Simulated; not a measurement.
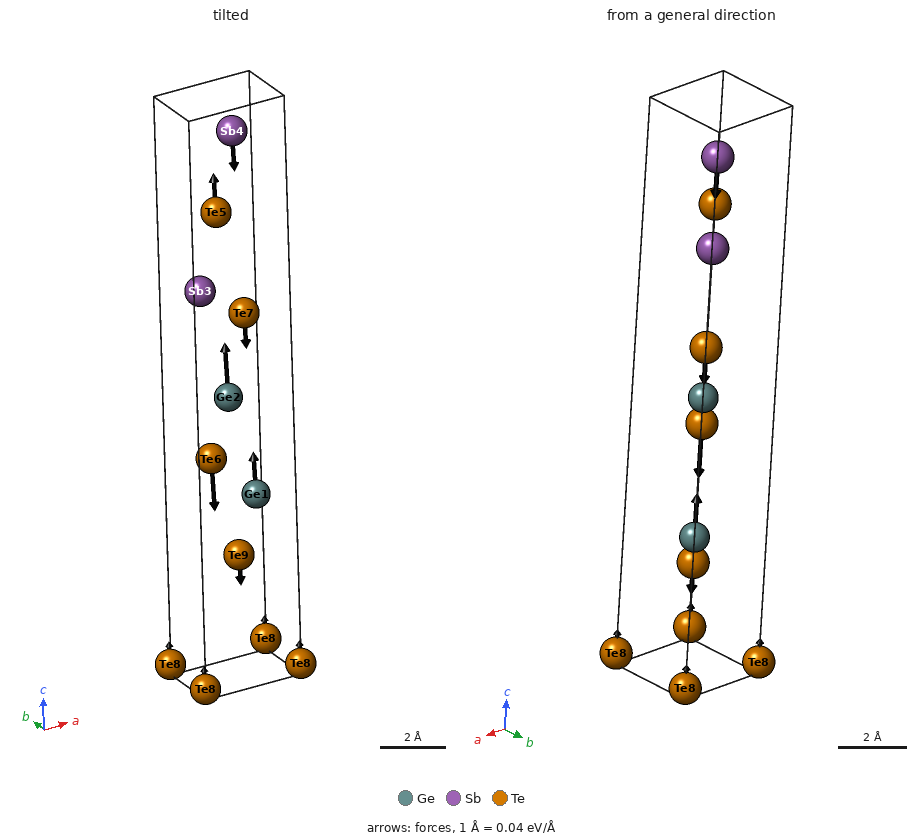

Spheres-only drawing of the structure, looking slightly off an axis and from a general direction. The parallelepiped is the cell (the run's own, in a reduced setting). The arrows are the computed forces on the atoms.

System: Ge2Sb2Te5. Results below were computed with DFT, r2SCAN+rVV10, plane waves, PAW; the settings were wavefunction cutoff 500 eV, k-points about 0.22 Å⁻¹ apart, Fermi-Dirac smearing of 0.03 eV, no spin polarisation.

Are the forces small enough to call this converged?

No. The atoms still feel forces of up to about 0.053 eV/Å, above a usual threshold of 0.01 to 0.03 eV/Å.

The initial geometry was a structure type filled with these elements by a generator (whether the compound takes this form wasn't checked). Earlier steps of the study, as a rule a relaxation of our own, may have changed the cell and positions, so they can lie some per cent off the listed ones. It was the input of a calculation with the program.

Time and hardware: the r2SCAN+rVV10 single point behind this (9 atoms in its input) took 1.8 min of wall time on 4 threads of Arm Neoverse V2, with a peak memory of 2.2 GiB. The host was shared, so the time is rough. The program was a development build.
